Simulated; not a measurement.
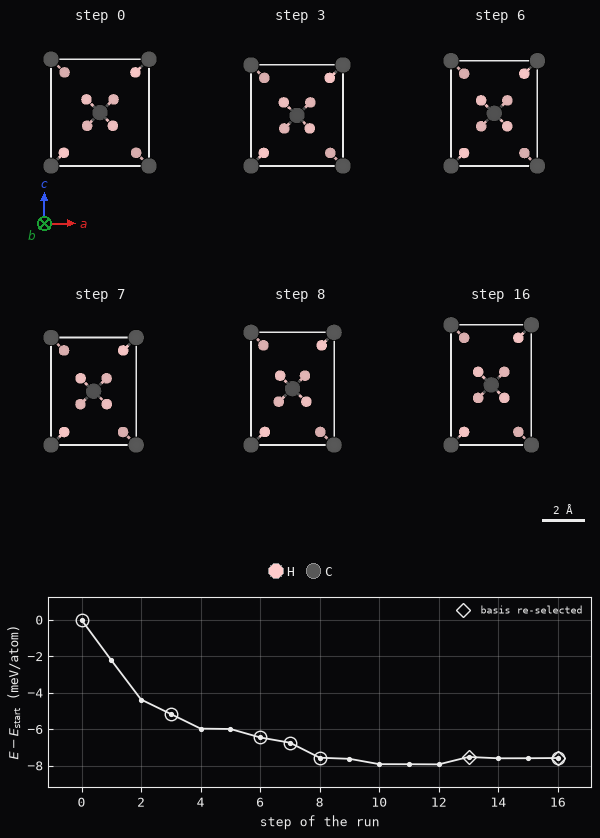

Frames of a relaxation of crystalline H4C (built on the Pd4S-114 type type), marked on the history of the run. The picture is a ball-and-stick view of the cell of the calculation, seen along the b axis.

All numbers below come from DFT, r2SCAN+rVV10, plane waves, PAW. Set-up: plane-wave cutoff 500 eV; k-point mesh 6 × 6 × 4; occupations fermi dirac; smearing width 0.03 eV; no spin polarisation; cell and atoms relaxed; force threshold 0.01 eV/Å; at most 120 steps.

> Describe the path.

Over 14 accepted moves (16 points after the start) the energy falls by 7.6 meV per atom. Largest force component: 0.19 eV/Å at the start, 0.0009 eV/Å at the end. The pressure goes from −1.67 to 0.01 GPa. The SCF was repeated twice at an unchanged geometry on a basis and grid sized afresh for the cell, which shifted the energy by 0.4 meV per atom at most. The largest moves relative to the cell, 0.18 Å, are those of H atoms. C stays in place. Cell: a = b 4.715 → 3.871 Å (−17.9 %), c 5.139 → 5.784 Å (+12.5 %). Volume −24.1 %. Near-neighbour distances that change, for instance: C–H 1.099 → 1.089 Å. Within 0.06 Å the space group is I-42m at the start and I-42m at the end; at a tighter tolerance it can be lower. The run took 71 s on 4 threads of Arm Neoverse V1, with other jobs on the host, peak memory 0.66 GiB. Energy changes below include the shifts from bases selected anew. From step 0 to 3: H atoms move most (0.05 Å), volume −16.5 %, energy −5.2 meV per atom. From step 3 to 6: H atoms move most (0.07 Å), volume −8.1 %, energy −1.3 meV per atom. From step 6 to 7: H atoms move most (0.02 Å), volume −0.8 %, energy −0.3 meV per atom. From step 7 to 8: H atoms move most (0.06 Å), volume −0.3 %, energy −0.8 meV per atom. From step 8 to 16: H atoms move most (0.07 Å), energy 0.0 meV per atom.
